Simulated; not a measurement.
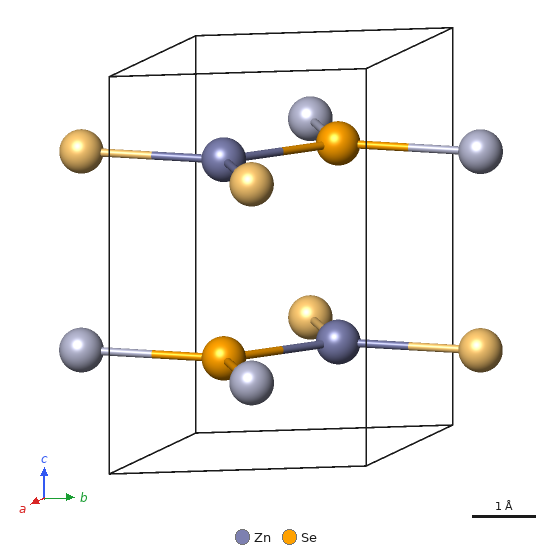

View slightly off an axis, drawn as a ball-and-stick model. The conventional unit cell is drawn as a box. Atoms of adjacent cells appear where they bond to atoms in the box, in fainter colours.

ZnSe, space group P6_3/mmc (No. 194), a = 4.151 Å, b = 4.151 Å, c = 6.401 Å, α = 90.00°, β = 90.00°, γ = 120.00°. The initial geometry was a structure type filled with these elements by a generator (whether the compound takes this form wasn't checked). The cell was then strained or its atoms displaced on purpose. It went into a calculation with the program.

This one geometry was computed with an electronic-structure code (DFT, plane waves, PAW) at three levels of theory: HSE06, r2SCAN and PBE. It was relaxed with r2SCAN and then strained.

> Which level gives the highest pressure at this volume, and what does that say about its equilibrium volume?

Highest: PBE (1.0 GPa), which points to the largest equilibrium volume. Lowest, with the smallest volume: r2SCAN (-1.0 GPa). Levels within 0.5 GPa of each other can't be told apart.

> How does the band gap change with the level of theory?

PBE: a gap of 0.57 eV, direct; r2SCAN: a gap of 1.09 eV, direct; HSE06: a gap of 1.65 eV, direct.

> Collect the results in a table.

| level | cutoff (eV) | k-mesh of the run's cell | gap (eV) | pressure (GPa) |
| --- | --- | --- | --- | --- |
| HSE06 | 420 | 6×6×4 | 1.65 | 0.0 |
| r2SCAN | 500 | 12×12×4 | 1.09 | -1.0 |
| PBE | 420 | 12×12×4 | 0.57 | 1.0 |

Gaps are taken on the k-mesh or band path of each run.

Wall-clock times with 4 atoms in the input: PBE single point, 3.5 s; r2SCAN single point, 7.8 s; HSE06 single point, 1.7 min. They ran on 4 threads (processor not recorded). The times give a sense of scale, and aren't a controlled comparison. The program was a development build.
